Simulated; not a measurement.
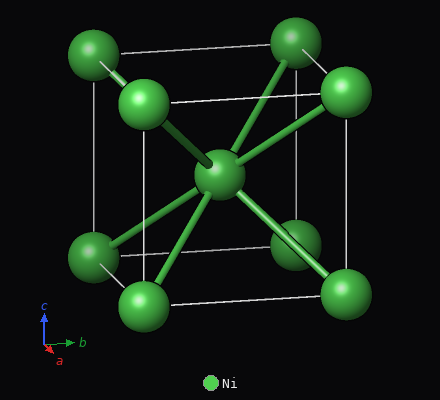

Ni (Im-3m, No. 229): the geometry relaxed with DFT, PBEsol, plane waves (420 eV) with PAW, scalar-relativistic; the starting structure was generated, so it need not be a known form of this composition.

Space group Im-3m (No. 229). a = 2.751 Å, b = 2.751 Å, c = 2.751 Å, α = 90.00°, β = 90.00°, γ = 90.00°
| atom | site | symmetry | x | y | z |
| --- | --- | --- | --- | --- | --- |
| Ni | 2a | m-3m | 0.0000 | 0.0000 | 0.0000 |

What will a Z-contrast image along [110] show? Simulation: incoherent imaging, intensity Z^1.8 per atom, probe width 0.72 Å, thin sample. The probe carries 15 % of its weight in a tail 2.5 times as wide. Shot noise was added.

Answer. The columns repeat on a rectangular net of 1.38 × 1.95 Å (plane group p2mm). All columns are alike (Ni). The shortest distance between visible columns is 1.38 Å in projection. Along the beam the structure repeats every 3.89 Å (by the cell; the image doesn't show it).

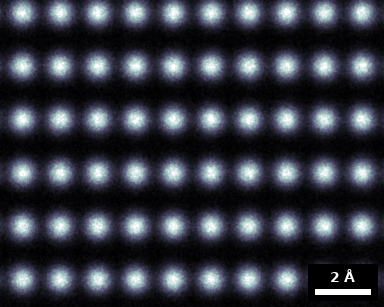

The simulated image.

Time and hardware: the PBEsol relaxation behind this took 1.9 s of wall time on 2 threads (processor not recorded). The program was a development build.
